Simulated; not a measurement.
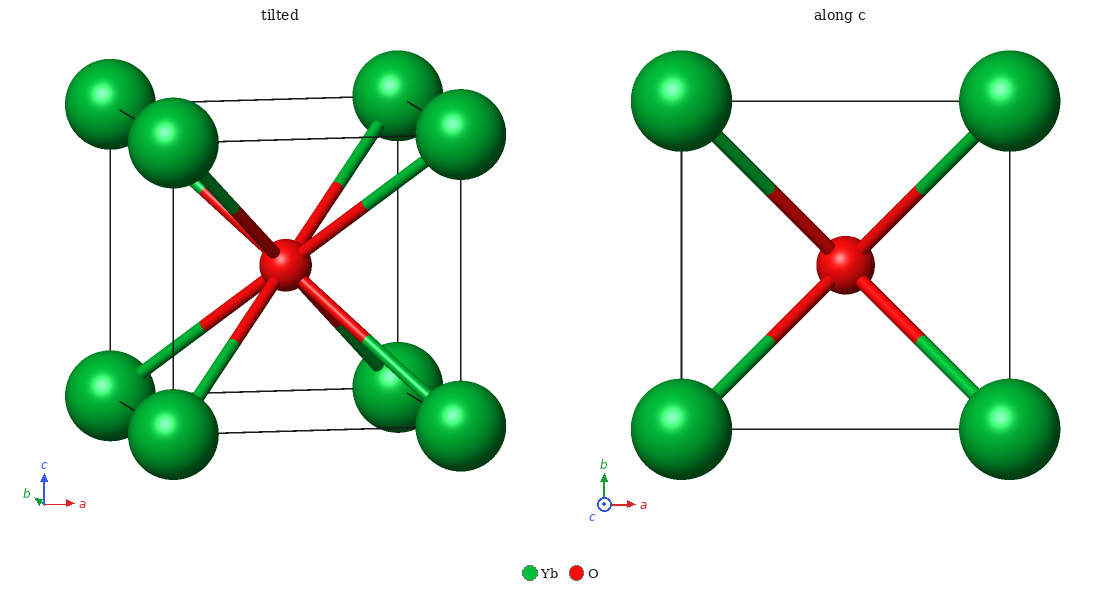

Drawn in the ball-and-stick manner and seen slightly off an axis and along the c axis. Thin lines show the conventional unit cell, with boundary atoms drawn in all their periodic places.

YbO, caesium chloride (CsCl, B2) type, space group Pm-3m (No. 221), a = 2.975 Å, b = 2.975 Å, c = 2.975 Å, α = 90.00°, β = 90.00°, γ = 90.00°. The structure was taken from a structure type filled with these elements by a generator (whether the compound takes this form wasn't checked). Earlier steps of the study may have refined or changed the cell and positions. An electronic-structure calculation with the program was run on it.

This one geometry was computed with an electronic-structure code (DFT, plane waves, PAW) at five levels of theory: PBE with spin-orbit coupling, r2SCAN, PBE, PBEsol and LDA.

Which level gives the highest pressure at this volume, and what does that say about its equilibrium volume?

Answer. Highest: PBE (0.0 GPa), which points to the largest equilibrium volume. Lowest, with the smallest volume: LDA (-12.6 GPa). Levels within 0.5 GPa of each other can't be told apart.

How does the band gap change with the level of theory?

Answer. All levels give a metal.

Collect the results in a table.

Answer.
| level | cutoff (eV) | k-mesh of the run's cell | gap (eV) | pressure (GPa) |
| --- | --- | --- | --- | --- |
| PBE with spin-orbit coupling | 420 | 12×12×12 | metal | -1.1 |
| r2SCAN | 500 | 12×12×12 | metal | -5.0 |
| PBE | 420 | 12×12×12 | metal | 0.0 |
| PBEsol | 420 | 12×12×12 | metal | -7.0 |
| LDA | 420 | 12×12×12 | metal | -12.6 |

Gaps are taken on the k-mesh, the band path or extra points of each run.

Wall time of the runs with 2 atoms in the input: PBEsol single point, 2 s; LDA single point, 2.1 s; r2SCAN single point, 6.5 s; PBE single point, 13 s; PBE single point with spin-orbit coupling, 17 s. They ran on 2 threads of Arm Neoverse V1. Launch command: `dft run input.yaml --threads 2 --pin off --max-ram 2662MiB --backend cpu --events-out ev --progress --plain --runs-dir out`. This isn't a like-for-like benchmark. The hosts were shared, and the program was a development build.
